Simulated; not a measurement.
```yaml
crystal:
  lattice:
    - [2.64686, 0.00000, 0.00000]
    - [-1.32343, 2.29380, 0.00000]
    - [0.00000, 0.00000, 2.48735]
  atoms:
    - { symbol: Si, position: [0.00000, 0.00000, 0.00000] }
```

Space group P6/mmm; a structure generated by program, which may or may not match a known phase.

These are results of DFT PBE, scalar-relativistic, plane waves, PAW, not measurements.

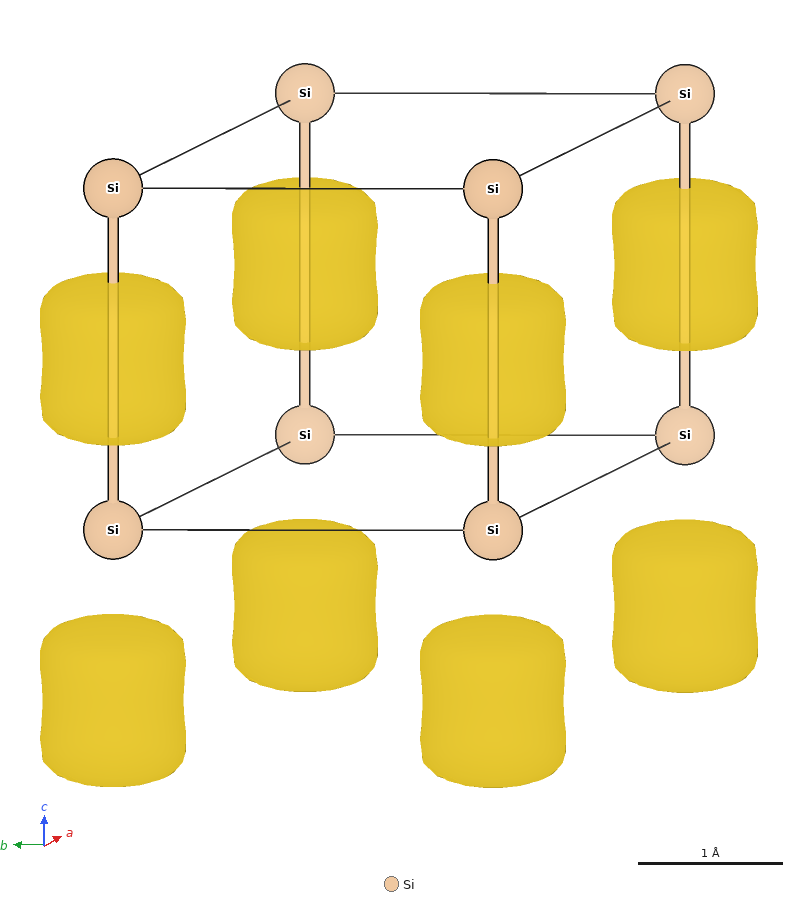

Si. Isosurface of the electron localisation function at 0.75 (yellow), seen at an oblique angle. Only the valence region is drawn (cores and ρ < 0.01 e/Å³ removed). Sticks mark near contacts.

Core electrons are frozen (PAW), and the valence fields are smoothed inside the atomic spheres.

Identify the bonds, lone pairs and shells in this picture.

The surface consists of one region between bonded Si–Si atoms, counted in one cell of 1 atoms. Any copies at cell faces, edges or corners count once.

Values along some short contacts:
Si–Si (2.49 Å): the ELF peaks at about 0.90 between the atoms.

Metal or insulator at this level of theory?

It is gapless in this calculation (a metal or semimetal).

Run time: the PBE cell relaxation behind this took 83 s (wall time) on one thread of Arm Neoverse V2, with a peak memory of 0.56 GiB. The command was `dft run input.yaml --threads 1 --pin off --max-ram 2560MiB --backend cpu --events-out ev --progress --plain --runs-dir out`. The host was shared with other jobs. The program was a development build.
